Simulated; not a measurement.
System: Ta (space group Fd-3m).

Calculation: plane-wave DFT, scalar-relativistic PAW made under PBE with cores redone for the functional, no dispersion; the given relaxed cell is scaled uniformly, energy at zero smearing counts from the unscaled cell, pressure at the given Fermi-Dirac smearing is positive in compression. All runs: no spin polarisation.

smearing width 0.1 eV; k mesh 10×10×10.

Settings that differ: r2SCAN: wave cutoff 500 eV; PBE: wave cutoff 420 eV; V(given) differs: r2SCAN 27.81 Å³/atom, PBE 28.46 Å³/atom.

Describe the result: the pressure against V/V(given), with one curve for each functional. The cases: r2SCAN; PBE.

The fitted equilibrium volumes, smallest first, are r2SCAN 27.77, PBE 28.42 Å³/atom. The fitted bulk moduli, smallest first, are r2SCAN 69.6, PBE 70.1 GPa. For r2SCAN, the pressure falls from 10.75 GPa at V/V(given) 0.88 to −6.51 GPa at 1.12, and changes sign near 1.00. For PBE, the pressure falls from 10.96 GPa at V/V(given) 0.88 to −6.46 GPa at 1.12, and changes sign near 1.00.

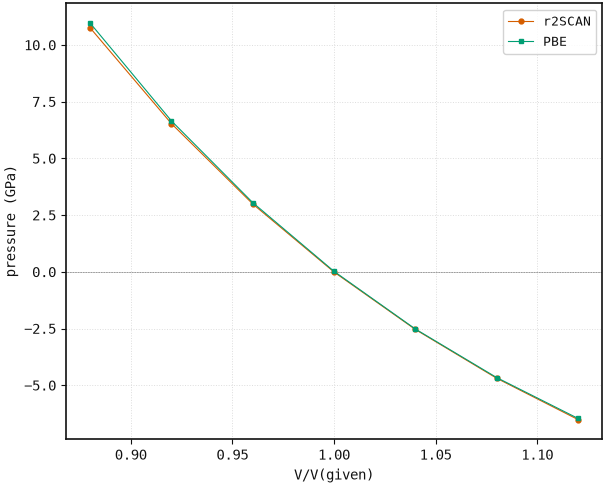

Wall times with 2 atoms in the input: PBE equation of state (7 runs), 3.3 to 4.8 s each; r2SCAN equation of state (7 runs), 6.4 to 10 s each. They ran on one thread of Intel Xeon Platinum 8259CL (Skylake/Cascade Lake). The times give a sense of scale, and aren't a controlled comparison. The hosts were shared, and the program was a development build.
